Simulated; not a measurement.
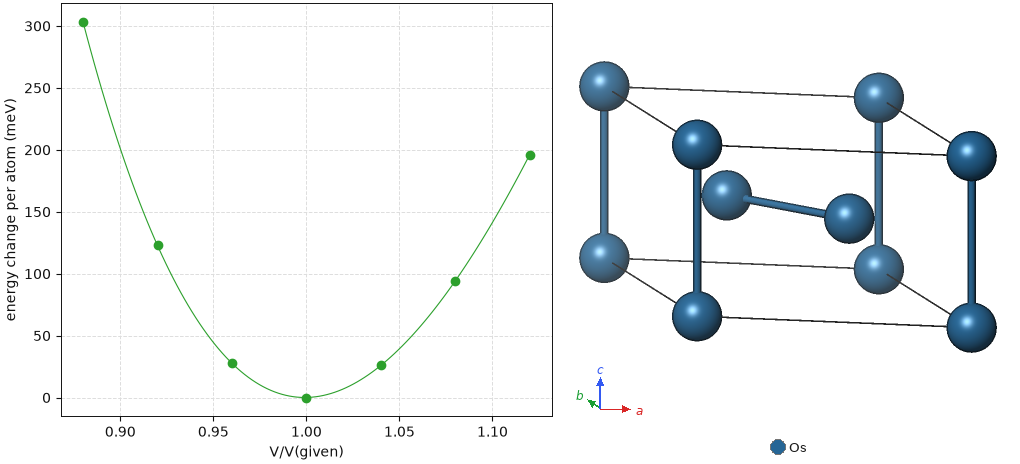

The plot gives the computed energy change per atom against V/V(given) for Os, space group P6/mmm (No. 191). The conventional cell is drawn beside the plot.

Structure:
```
Os
1.0
     4.33415    0.00000    0.00000
    -2.16707    3.75348    0.00000
     0.00000    0.00000    2.72885
Os
3
Direct
  0.00000 0.00000 0.00000
  0.33333 0.66667 0.50000
  0.66667 0.33333 0.50000
```

Computed with an electronic-structure code: plane-wave DFT, scalar-relativistic PAW made under PBE with cores redone for the functional, no dispersion; the given relaxed cell is scaled uniformly, energy at zero smearing counts from the unscaled cell, pressure at the given Fermi-Dirac smearing is positive in compression. Level: revPBE, no spin polarisation.

wave cutoff 420 eV; smearing width 0.1 eV; k mesh 10×10×13.

V(given) is 14.80 Å³/atom.

Q: Give the fitted equation-of-state parameters.

A: A third-order Birch–Murnaghan fit gives V0 = 14.78 Å³/atom, B0 = 362 GPa and B′ = 4.8.

The computed values:

| V/V(given) | energy change per atom (meV) |
| --- | --- |
| 0.88 | 303 |
| 0.92 | 123 |
| 0.96 | 28 |
| 1.00 | 0 |
| 1.04 | 26 |
| 1.08 | 94 |
| 1.12 | 196 |

Cost: 7 timed runs behind this (revPBE equation of state; inputs of 3 atoms) needed 2.2 to 3.7 s of wall time each (median 2.6 s), on 2 threads (processor not recorded). The program was a development build.
